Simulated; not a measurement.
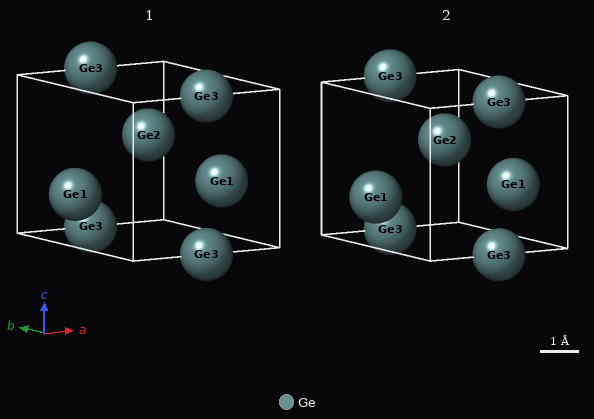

Two geometries of crystalline Ge (a generated structure, set up in P6_422) (coarse preliminary run), drawn at one scale. One is the start of a relaxation, the other its converged end. The picture is a spheres-only view of the cell of the calculation, seen from a free direction.

All numbers below come from an electronic-structure code, DFT PBE, scalar-relativistic, plane waves, PAW. Settings: plane-wave cutoff 420 eV; k-point mesh 6 × 6 × 4; occupations gaussian; smearing width 0.1 eV; no spin polarisation; cell and atoms relaxed; force threshold 0.04 eV/Å; at most 70 steps.

> Which of the two is the end point?

Structure 1 is the relaxed one. After 3 accepted moves (4 points after the start) the energy has fallen by 132 meV per atom. All forces vanish by symmetry, so only the cell relaxes. The pressure goes from 14.74 to 0.19 GPa. The SCF was repeated once at an unchanged geometry on a basis and grid sized afresh for the cell, which shifted the energy by 1.5 meV per atom at most. No atom moves by more than 0.005 Å relative to the cell. The drawn cell changes as follows: a = b 3.877 → 4.129 Å (+6.5 %), c 4.245 → 4.400 Å (+3.7 %); the volume changes by +17.6 %. Among the contacts that change: Ge1–Ge2 2.400 → 2.533 Å. The space group stays P6_422 (No. 181). Cost: 19 s on 1 thread of Intel(R) Xeon(R) Processor @ 2.70GHz, with other jobs on the host, peak memory 0.37 GiB.

Limits of the set-up: the k-point mesh may be coarse for a cell with partly filled bands.
